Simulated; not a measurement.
# Geometry relaxation, with input and output: CdTe (part 2 of 2)

The same run, continued: CdTe (2 atoms in the cell); DFT, PBE, plane waves, PAW, no spin polarisation; cutoff 420 eV, 6×6×6 k-mesh, Fermi–Dirac smearing of 0.02 eV. The structure was built on a prototype by a generator.

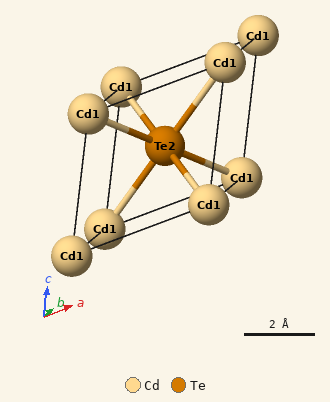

The geometry at step 3 of the log (ball-and-stick view of the cell of the calculation, seen slightly off an axis; atoms are numbered from 1 in the order of the input).

```
basis re-selected at this cell: Δ(F+E_penalty+E_count) = -1.024e-3 eV, ΔP = -0.013 GPa vs the last step (what re-selecting the basis moved, of the pressure what is left beyond the Pulay correction that the steps carried, after the strain that the cell walked since its last selection, with what the two solves' SCF thresholds leave and, on support functions, any second-order correction that the steps lacked; it is no measure of the basis error at this ecutwfc). This SCF's stress stands 3.00e-2 GPa from its target on what of the cell is left free (relax.cell.stress_tol is 5.00e-2 GPa) and its largest allowed force component is 8.28e-30 eV/Å (relax.f_tol is 5.00e-3 eV/Å): within both
SCF converged after 7 iterations
Free energy (F): -15234.952577 eV
Harris-Foulkes:  -15234.952577 eV  (|F-HF|=3.64e-12)
Internal energy: -15234.950156 eV  (E = F + TS)
E sigma→0 (E₀):  -15234.951367 eV
Entropy (-TS):   -0.002421 eV (-1.210 meV/atom)
Fermi energy:    9.938609 eV
--- Per-component energies (eV) ---
  E_band       = -708.520908
  E_kinetic    = 684.832546
  E_local      = -4620.799016  (includes V_loc(G=0)·N_el)
  E_nonlocal   = -276.399112
  E_hartree    = 2375.201868
  E_xc         = -300.529423
  E_vxc        = -325.126528  (∫ρ·V_xc dr)
  E_paw        = -8746.335485  (= ΣΔE_a)
  E_vpaw       = -921.432343  (= ΣTr[D̂ρ^β])
  E_aug_tail   = -0.000185  (compensation charges beyond the density's cutoff)
  E_ewald      = -4350.921349
  E_smearing   = -0.002421  (= −TS)
  E_closure    = 0.000000  (closes the sum)
  Σ components = -15234.952577   (vs F -15234.952577, Δ=0.00e0)
--- Forces (eV/Å), atoms counted from 1 ---
  atom   1  Cd    -0.00000000     0.00000000    -0.00000000
  atom   2  Te     0.00000000    -0.00000000    -0.00000000
  max |Σ_I F_I| component: 1.50e-29 eV/Å
--- Stress (GPa, compression-positive) ---
       -0.029961      -0.000000      -0.000000
       -0.000000      -0.029961      -0.000000
       -0.000000      -0.000000      -0.029961
  P = ⅓ Tr σ = -0.0300 GPa (-0.300 kbar)
--- Band table (eV; the first three rows and the last of 16) ---
  k-point 0: bands = ["-92.4800", "-53.5441", "-53.5441", "-53.5441", "-26.2564", "-26.2564", "-26.2517", "-26.2517", "-26.2517", "-1.6265", "1.5600", "1.5600", "1.5970", "1.5970", "1.5970", "9.4299", "9.4299", "9.4299", "10.1381", "17.0207", "17.0207", "17.0207"]
  k-point 1: bands = ["-92.4800", "-53.5442", "-53.5441", "-53.5441", "-26.2563", "-26.2563", "-26.2516", "-26.2515", "-26.2515", "-1.4160", "1.5265", "1.5265", "1.5886", "1.6145", "1.6145", "7.4521", "9.5122", "9.5122", "11.8781", "15.5762", "15.9521", "15.9521"]
  k-point 2: bands = ["-92.4800", "-53.5443", "-53.5442", "-53.5442", "-26.2561", "-26.2561", "-26.2513", "-26.2509", "-26.2509", "-0.9050", "1.4559", "1.4559", "1.5588", "1.6551", "1.6551", "5.5774", "9.7159", "9.7159", "12.6592", "14.4632", "14.4632", "14.7328"]
  k-point 15: bands = ["-92.4800", "-53.5443", "-53.5442", "-53.5442", "-26.2567", "-26.2557", "-26.2516", "-26.2505", "-26.2499", "-0.7298", "1.5303", "1.5682", "1.6553", "1.7128", "2.2452", "6.2874", "6.6999", "7.2504", "11.1005", "15.3344", "15.8284", "17.8671"]
--- Relaxed structure (4 steps of the walk, 4 accepted, 1 SCFs on fresh bases) ---
  F+E_penalty+E_count = -15234.95257706 eV   max|allowed force component| = 8.283e-30 eV/Å   (the final SCF, on the basis selected at the relaxed cell)
  cell:  # Å, volume = 57.6184 Å³
    - [-2.0099682056922493e-34, 3.0655636787287377, 3.0655636787287377]
    - [3.0655636787287377, -1.162381733760072e-33, 3.0655636787287377]
    - [3.0655636787287377, 3.0655636787287377, -3.506733627912987e-34]
  atoms:
    - { symbol: Cd, position: [-3.3684233398745154e-35, 2.8294756054945436e-35, 5.524214277395075e-35] }
    - { symbol: Te, position: [0.5, 0.5, 0.5] }
```

## File rho_z.tsv
```
# z_ang	rho[e/angstrom^3]
# format = dft-planar-average/11
# lattice	-0.000000000	3.065563679	3.065563679
# lattice	3.065563679	-0.000000000	3.065563679
# lattice	3.065563679	3.065563679	-0.000000000
# sites	2
# site	48	0.000000000	0.000000000	-0.000000000
# site	52	3.065563679	3.065563679	3.065563679
0.000000	1.303389e0
0.144512	1.235875e0
0.289024	1.055984e0
0.433536	8.199564e-1
0.578048	5.903474e-1
0.722560	4.114989e-1
0.867072	2.996652e-1
1.011584	2.466744e-1
1.156096	2.357027e-1
1.300609	2.615864e-1
1.445121	3.337567e-1
1.589633	4.574815e-1
1.734145	6.177561e-1
1.878657	7.799309e-1
2.023169	9.010980e-1
2.167681	9.460030e-1
2.312193	9.010980e-1
2.456705	7.799309e-1
2.601217	6.177561e-1
2.745729	4.574815e-1
2.890241	3.337567e-1
3.034753	2.615864e-1
3.179265	2.357027e-1
3.323777	2.466744e-1
3.468289	2.996652e-1
3.612801	4.114989e-1
3.757314	5.903474e-1
3.901826	8.199564e-1
4.046338	1.055984e0
4.190850	1.235875e0
```

## File v_z.tsv
```
# z_ang	v_es[eV]	v_tot[eV]
# format = dft-planar-average/11
# xc	pbe
# density_cutoff_ev	1680
# datasets	Cd=:simpson_from_first_knot:soft	Te=:simpson_from_first_knot:soft
# lattice	-0.000000000	3.065563679	3.065563679
# lattice	3.065563679	-0.000000000	3.065563679
# lattice	3.065563679	3.065563679	-0.000000000
# sites	2
# site	48	0.000000000	0.000000000	-0.000000000
# site	52	3.065563679	3.065563679	3.065563679
0.000000	6.725868e0	-3.342283e0
0.144512	6.810908e0	-3.216372e0
0.289024	7.042665e0	-2.871061e0
0.433536	7.371221e0	-2.381475e0
0.578048	7.737593e0	-1.837786e0
0.722560	8.089749e0	-1.314288e0
0.867072	8.308420e0	-9.469472e-1
1.011584	8.295126e0	-8.593653e-1
1.156096	8.164112e0	-9.676746e-1
1.300609	8.113490e0	-1.099807e0
1.445121	8.310123e0	-1.088168e0
1.589633	8.859450e0	-7.759235e-1
1.734145	9.700893e0	-1.542339e-1
1.878657	1.062090e1	6.038749e-1
2.023169	1.134038e1	1.231063e0
2.167681	1.161268e1	1.474935e0
2.312193	1.134038e1	1.231063e0
2.456705	1.062090e1	6.038749e-1
2.601217	9.700893e0	-1.542339e-1
2.745729	8.859450e0	-7.759235e-1
2.890241	8.310123e0	-1.088168e0
3.034753	8.113490e0	-1.099807e0
3.179265	8.164112e0	-9.676746e-1
3.323777	8.295126e0	-8.593653e-1
3.468289	8.308420e0	-9.469472e-1
3.612801	8.089749e0	-1.314288e0
3.757314	7.737593e0	-1.837786e0
3.901826	7.371221e0	-2.381475e0
4.046338	7.042665e0	-2.871061e0
4.190850	6.810908e0	-3.216372e0
```

## Trajectory as extended XYZ (Å, eV, eV/Å), 5 frames, from step=1 to step=5
```
2
Lattice="0.0000 2.9779 2.9779 2.9779 0.0000 2.9779 2.9779 2.9779 0.0000" Properties=species:S:1:pos:R:3:forces:R:3 step=1 energy=-15234.88560 pressure_GPa=4.91
Cd    0.0000    0.0000    0.0000    0.0000   0.0000   0.0000
Te    2.9779    2.9779    2.9779    0.0000   0.0000   0.0000
2
Lattice="0.0000 3.1121 3.1121 3.1121 0.0000 3.1121 3.1121 3.1121 0.0000" Properties=species:S:1:pos:R:3:forces:R:3 step=2 energy=-15234.93466 pressure_GPa=-1.82
Cd    0.0000    0.0000    0.0000    0.0000   0.0000   0.0000
Te    3.1121    3.1121    3.1121    0.0000   0.0000   0.0000
2
Lattice="0.0000 3.0734 3.0734 3.0734 0.0000 3.0734 3.0734 3.0734 0.0000" Properties=species:S:1:pos:R:3:forces:R:3 step=3 energy=-15234.95092 pressure_GPa=-0.36
Cd    0.0000    0.0000    0.0000    0.0000   0.0000   0.0000
Te    3.0734    3.0734    3.0734    0.0000   0.0000   0.0000
2
Lattice="0.0000 3.0656 3.0656 3.0656 0.0000 3.0656 3.0656 3.0656 0.0000" Properties=species:S:1:pos:R:3:forces:R:3 step=4 energy=-15234.95155 pressure_GPa=-0.02
Cd    0.0000    0.0000    0.0000    0.0000   0.0000   0.0000
Te    3.0656    3.0656    3.0656    0.0000   0.0000   0.0000
2
Lattice="0.0000 3.0656 3.0656 3.0656 0.0000 3.0656 3.0656 3.0656 0.0000" Properties=species:S:1:pos:R:3:forces:R:3 step=5 energy=-15234.95258 pressure_GPa=-0.03
Cd    0.0000    0.0000    0.0000    0.0000   0.0000   0.0000
Te    3.0656    3.0656    3.0656    0.0000   0.0000   0.0000
```

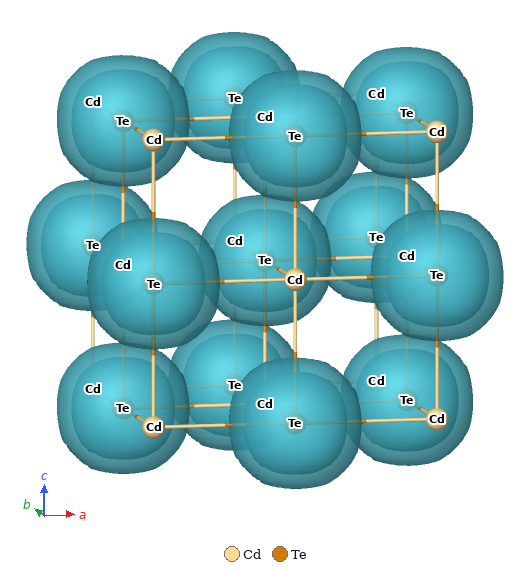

Isosurface of the ELF at 0.6 (cyan), seen at an oblique angle. Core shells and regions of very low density are left out. Sticks mark near contacts. The outline is the cell set on symmetry axes. Profiles from the grid: Cd–Te (3.07 Å): the ELF peaks at about 0.65 in the valence shell of Te, 1.3 Å from its nucleus, and drops to about 0.15 between the two atoms. The plotted fields are those of the smooth pseudo-waves, so they aren't physical inside the PAW spheres.

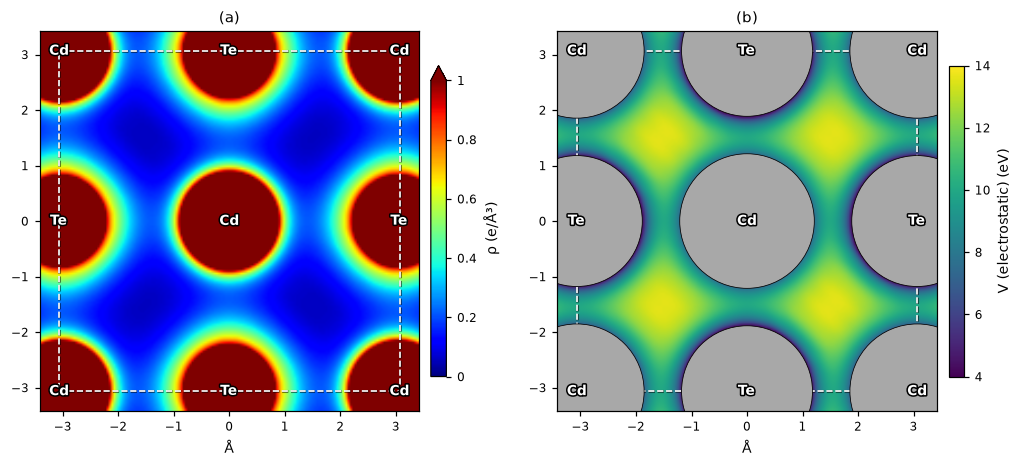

(a) valence pseudo-density; (b) electrostatic potential (local pseudopotential plus Hartree) felt by an electron on the (010) plane of the conventional cell. Grey discs, where drawn, cover atomic cores. The section cuts through Cd and Te sites. Cd–Te (3.07 Å): ρ at the midpoint is about 0.22 e/Å³. Away from the nuclei the density in this plane falls to 0.06 e/Å³ at its lowest. Outside the cores the potential energy rises away from the atoms and is highest about 2.1 Å from the nearest atoms; outside the discs it spans about 9 eV, and its zero is arbitrary.

The run was set up as follows.

## The input
```yaml
crystal:
  lattice:
    - [0.0, 2.977917, 2.977917]
    - [2.977917, 0.0, 2.977917]
    - [2.977917, 2.977917, 0.0]
  atoms:
    - { symbol: Cd, position: [0.0, 0.0, 0.0] }
    - { symbol: Te, position: [0.5, 0.5, 0.5] }
kpoints:
  mp_grid: { grid: [6, 6, 6] }
hamiltonian:
  xc: pbe
scf:
  occupations: { method: fermi_dirac, width: 0.02 }
relax:
  f_tol: 0.005
  cell: {}
output:
  write_density: true
  write_potential: true
  elf: true
  volumetric_format: npy
```

Command:
```bash
dft run input.yaml --threads 2 --pin off --max-ram 2211MiB --backend cpu --events-out ev --progress --plain --runs-dir out
```

## Results in brief

| quantity | value |
| --- | --- |
| outcome | converged |
| space group (tolerance 0.01 Å) | Fm-3m (225) |
| electrons treated | 36 |
| free energy | −15234.9526 eV |
| Fermi energy | 9.939 eV |
| band gap | none (metallic) |
| pressure | −0.03 GPa |
| final volume | 57.62 Å³ |
| largest force (length of the vector) at the end | under 0.001 eV/Å |
| final cell | a = 4.335 Å, b = 4.335 Å, c = 4.335 Å, α = 60.00°, β = 60.00°, γ = 60.00° |
| hardware | 2 threads of Arm Neoverse N1, 98 GiB of memory available, shared host |
| wall time | 5.7 s (CPU time 10 s) |
| peak memory | 0.33 GiB |
